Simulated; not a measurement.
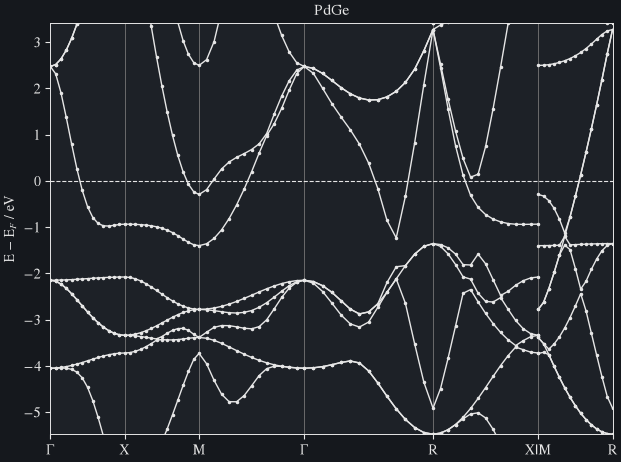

Band structure. Energies are counted from the Fermi level.

### Which Bravais lattice do the labels of the path belong to?

A simple cubic lattice: the path Γ–X–M–Γ–R–X|M–R runs through the special points of its Brillouin zone.

System: CsCl-type PdGe, space group Pm-3m (No. 221), 2 atoms in the cell; cubic a = 3.172 Å.

PBE, built-in PAW, no spin polarisation, no spin-orbit coupling, 5×5×5 k mesh, 420 eV cutoff, Fermi-Dirac smearing of 0.05 eV.

### Does this material conduct, going by its bands?

A metal: bands cross the Fermi level along this path.

### Which levels at R lie nearest to the Fermi level?

At R the nearest levels lie 1.36 eV below and 3.27 eV above the Fermi level.

The k mesh is coarse (spacing up to 0.40 Å⁻¹), so the values aren't converged. The cell was built by a generator and needn't be a form met in nature. Bands are joined in order of energy, so crossings between the computed points show as kinks or gaps.

Time and hardware: the PBE band structure behind this (2 atoms in its input) took 1.1 s on 2 threads of Arm Neoverse V1, with a peak memory of 0.25 GiB. The host was shared with other jobs. The program was a development build.
